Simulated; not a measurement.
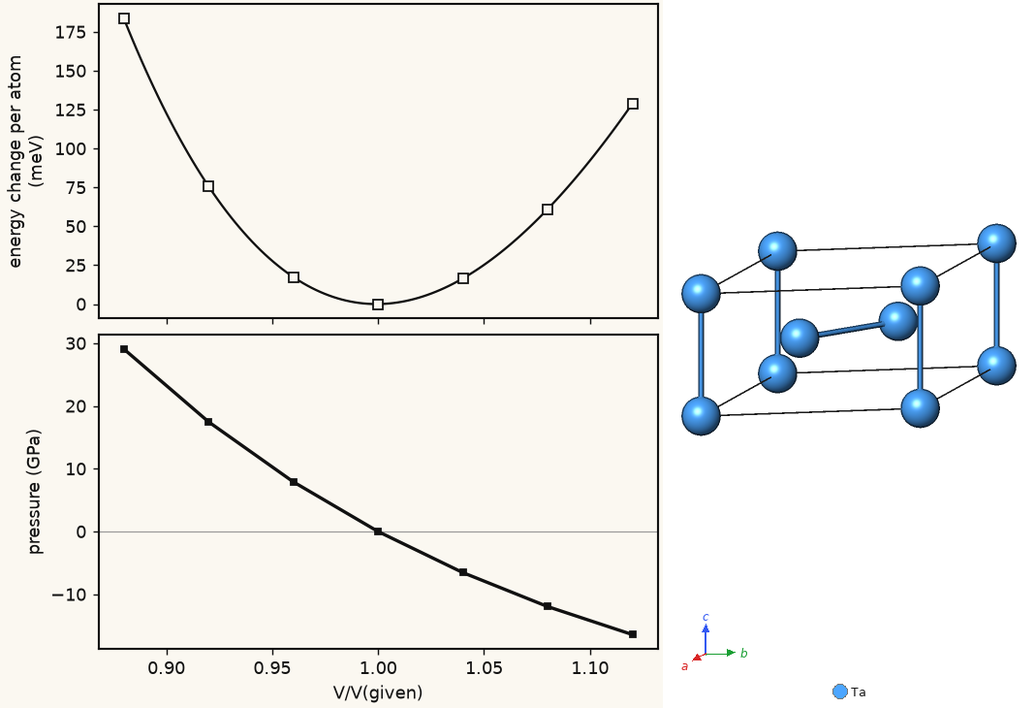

Plotted: energy change per atom and pressure against V/V(given) for Ta, space group P6/mmm (No. 191). The conventional cell is drawn beside the plot.

Cell as given: a = 4.885 Å, b = 4.885 Å, c = 2.743 Å, α = 90.00°, β = 90.00°, γ = 120.00°; 3 atoms.

How it was computed, with an electronic-structure code: plane-wave DFT, scalar-relativistic PAW made under PBE with cores redone for the functional, no dispersion; the given relaxed cell is scaled uniformly, energy at zero smearing counts from the unscaled cell, pressure at the given Fermi-Dirac smearing is positive in compression. Level: revPBE, no spin polarisation.

wave cutoff 420 eV; smearing width 0.1 eV; k mesh 9×9×13.

V(given) is 18.89 Å³/atom.

> Give the fitted equation-of-state parameters.

A third-order Birch–Murnaghan fit gives V0 = 18.88 Å³/atom, B0 = 179 GPa and B′ = 3.7.

> How does the pressure vary with V/V(given)?

It falls from 29.07 GPa at V/V(given) 0.88 to −16.41 GPa at 1.12, and changes sign near 1.00.

The computed values:

| V/V(given) | energy change per atom (meV) | pressure (GPa) |
| --- | --- | --- |
| 0.88 | 184 | 29.07 |
| 0.92 | 76 | 17.47 |
| 0.96 | 17 | 7.91 |
| 1.00 | 0 | 0.00 |
| 1.04 | 17 | −6.54 |
| 1.08 | 61 | −11.95 |
| 1.12 | 129 | −16.41 |

Run times: 7 timed runs behind this (revPBE equation of state; inputs of 3 atoms) needed 2 to 3.5 s of wall time each (median 2.4 s), on 2 threads (processor not recorded). The program was a development build.
